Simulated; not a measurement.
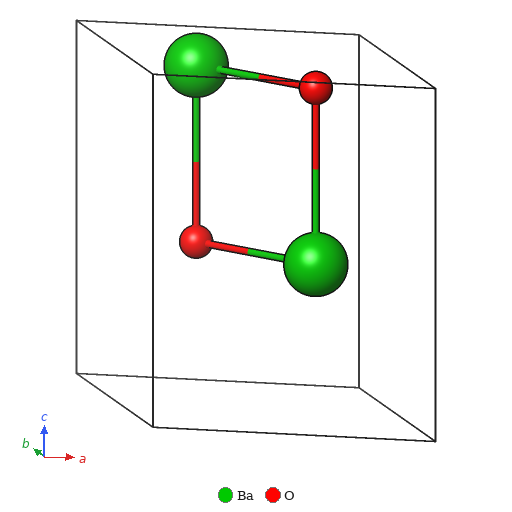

System: BaO, space group P6_3/mmc (No. 194) (cell built by us, not taken from a database). The picture shows the cell.

Input file:
```
crystal:
  lattice:
    - [4.4899393202, 0.0, 0.0]
    - [-2.2449696601, 3.8884015128, 0.0]
    - [0.0, 0.0, 5.5250482459]
  atoms:
    - { symbol: Ba, position: [0.3333333333, 0.6666666667, -0.0626155003] }
    - { symbol: Ba, position: [0.6666666667, 0.3333333333, 0.4373844997] }
    - { symbol: O, position: [0.3333333333, 0.6666666667, 0.4376155003] }
    - { symbol: O, position: [0.6666666667, 0.3333333333, 0.9376155003] }
kpoints:
  mp_grid: { grid: [6, 6, 4] }
hamiltonian:
  xc: pbesol
scf:
  occupations: { method: fixed }
phonons:
  method: dfpt
  dielectric: true
  qpoints: [[0, 0, 0]]
  rigid_motions: translations
```

Command:
```bash
dft run input.yaml --threads 2 --pin off --max-ram 2211MiB --backend cpu --events-out ev --progress --plain --runs-dir out
```

Computed with an electronic-structure code: Born effective charges by linear response at the zone centre, in units of the proton charge, Cartesian axes of the given cell; DFT, PBEsol, plane waves, PAW. Level: PBEsol, no spin polarisation.

```json
{"setting": "periodic directions", "value": "3"}
{"setting": "potentials", "value": "PAW"}
{"setting": "wave cutoff", "value": "420 eV"}
{"setting": "k mesh", "value": "6×6×4"}
```

What does the calculation give for the mean Born effective charge of each atom? The cases: Ba 1; Ba 2; O 1; O 2.

All are equal in size, 2.49 e, and the charges add up to 0.00 e. Ba 1, Ba 2, O 1 and O 2 are equally anisotropic; for Ba 1: its diagonal components run from 2.42 to 2.63 e.

```tsv
atom	mean Born effective charge (e)	Born charge xx (e)	Born charge zz (e)
Ba 1	2.488	2.419	2.626
Ba 2	2.488	2.419	2.626
O 1	-2.488	-2.419	-2.626
O 2	-2.488	-2.419	-2.626
```

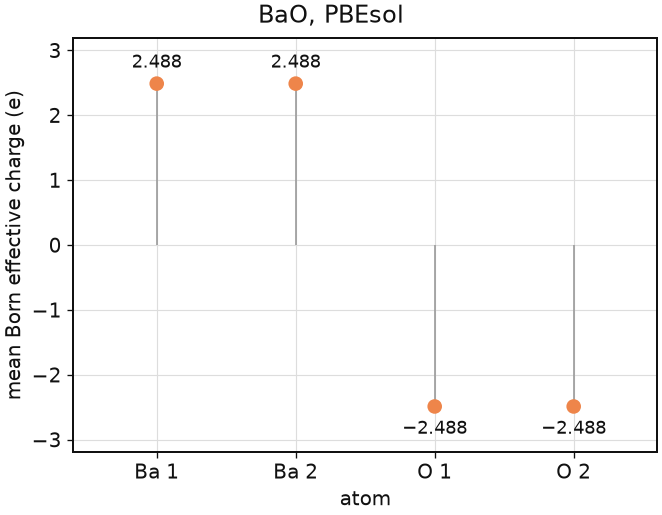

Limits of the calculation: response not fully shown to be converged on the k mesh.

Run time: the PBEsol phonon run behind this took 99 s of wall time on 2 threads of AMD EPYC (Zen 3), with a peak memory of 0.81 GiB. The host was shared, so the time is rough. The program was a development build.
